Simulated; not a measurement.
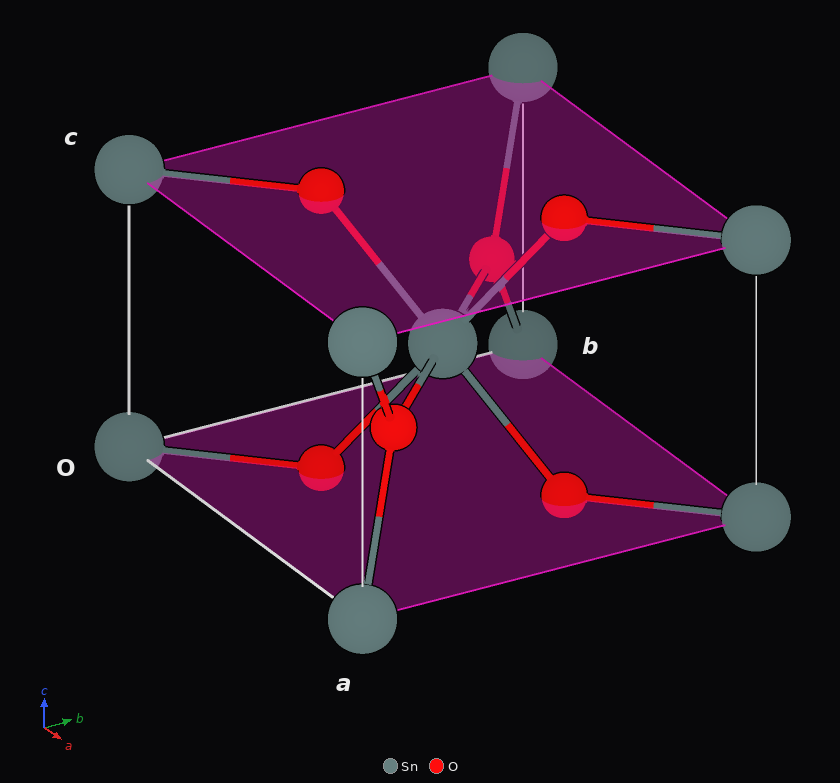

For SnO2, coordinates from a relaxation with DFT, PBEsol, plane waves, PAW; the starting structure was generated, so it need not be a known form of this composition: every member of one family of equally spaced planes, hx + ky + lz = a whole number, that cuts the unit cell is shaded (one member passes through the origin O). The drawing is computed from the coordinates (standard cell, symmetry found to 0.002 Å).

a = 4.769 Å, b = 4.769 Å, c = 3.212 Å, α = 90.00°, β = 90.00°, γ = 90.00°.

Index the planes.

(0 0 1); the opposite sign names the same planes. The member next to the origin meets the axes a never, b never, c at 1.

What is the spacing?

d = 3.212 Å.

Which atoms of the cell lie in these planes (within 0.03 Å)?

1 of the 2 Sn, 2 of the 4 O.

The space group is No. 136, P4_2/mnm. How many reflections hkl are equivalent to this one (itself included), and does it occur?

2 reflections are equivalent in the Laue class 4/mmm. The reflection is systematically absent, by a glide plane.

Time and hardware: the PBEsol relaxation behind this (6 atoms in its input) took 14 s of wall time on 4 threads of Arm Neoverse V1, with a peak memory of 0.44 GiB. The host was shared, so the time is rough. The program was a development build.
